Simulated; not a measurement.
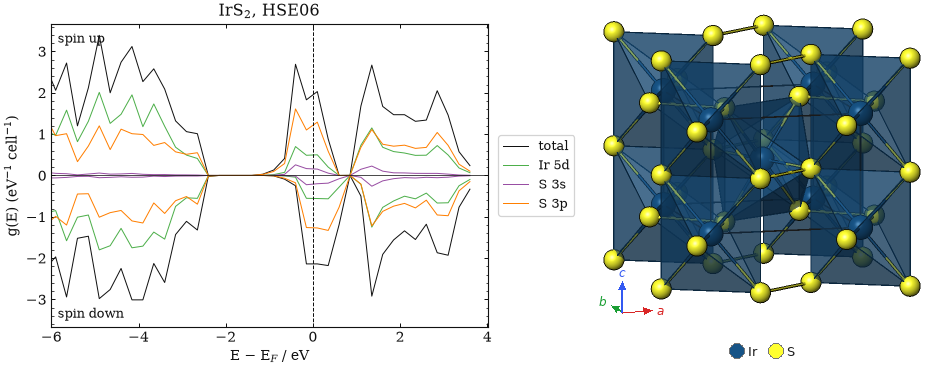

What does this figure show?

Density of states of IrS₂, space group Pnnm, 6 atoms in the cell, beside the structure. DFT with HSE06, PAW plane waves, spin-polarised, 5×4×3 k mesh. Energies are counted from the Fermi level. The partial curves are projected on Löwdin-orthogonalised atomic shells. Spin-down states are drawn negative.

It is a metal. The density of states at the Fermi level is about 4.1 per eV and cell (mean within 0.25 eV), or 0.68 per atom. By projected weight, the states within 0.3 eV of the Fermi level are S 3p (65 %) and Ir 5d (25 %). At the Fermi level spin up gives about 1.9 and spin down about 2.1 states per eV, a polarisation (up − down)/(up + down) of about −0.1. The two spin channels differ: the cell has a net moment of 0.4 μB, with spin up in the majority.

The structure was built from a prototype or by substitution, so it need not be a known phase. The atoms aren't at rest in this cell (largest force 1.0 eV/Å), so the relaxed material can differ. The cell is at 15 GPa in this functional. Spin-orbit coupling is left out, which matters for Ir.

Timing: the run behind this (6 atoms in its input) took 2.9 min of wall time on 2 threads (processor not recorded). The program was a development build.
